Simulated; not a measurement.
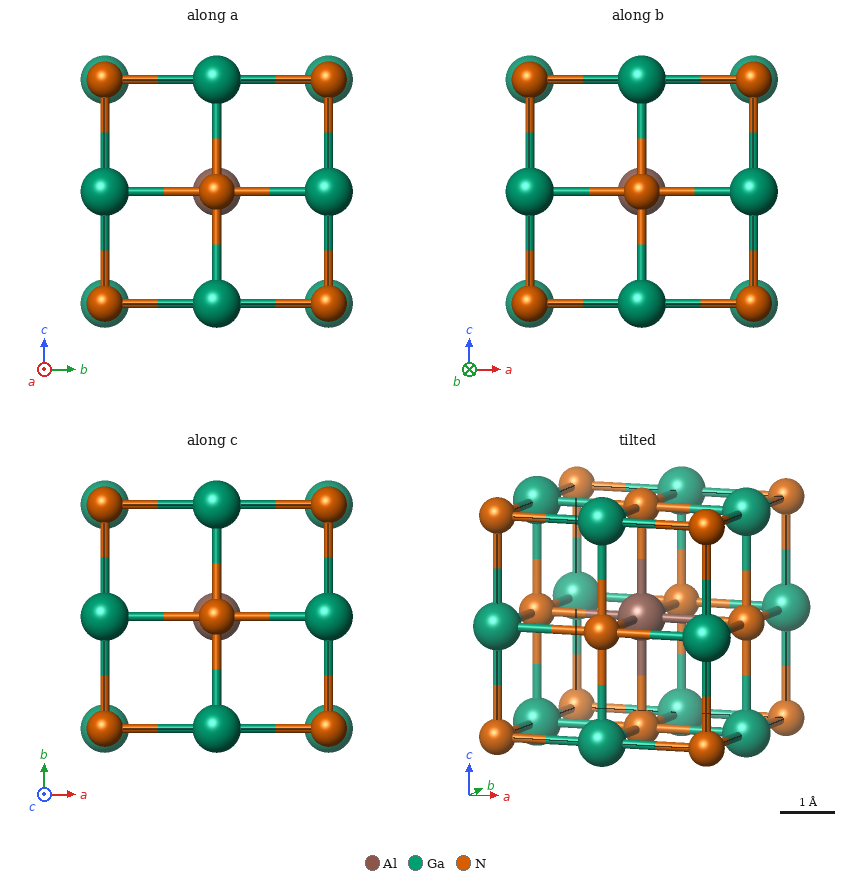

The image is a ball-and-stick drawing of a crystal, viewed along the a axis, along the b axis, along the c axis and slightly off an axis. One conventional unit cell is framed, with atoms on its boundary repeated.

Lattice parameters: a = 4.223 Å, b = 4.223 Å, c = 4.223 Å, α = 90.00°, β = 90.00°, γ = 90.00°.

### From the views, write a table of Wyckoff sites.

Space group Pm-3m (No. 221).
```json
{"atom": "Al", "site": "1b", "x": "0.5000", "y": "0.5000", "z": "0.5000"}
{"atom": "Ga", "site": "3d", "x": "0.0000", "y": "0.5000", "z": "0.0000"}
{"atom": "N", "site": "3c", "x": "0.5000", "y": "0.0000", "z": "0.5000"}
{"atom": "N", "site": "1a", "x": "0.0000", "y": "0.0000", "z": "0.0000"}
```

Its origin is a structure type filled with these elements by a generator (whether the compound takes this form wasn't checked). Atoms and cell were optimised with DFT PBE, scalar-relativistic, plane waves, PAW.

A run of the PBE cell relaxation behind this (8 atoms in its input) needed 19 s on one thread of Intel Xeon Platinum 8259CL (Skylake/Cascade Lake), with a peak memory of 0.44 GiB. The host was shared with other jobs. The program was a development build.
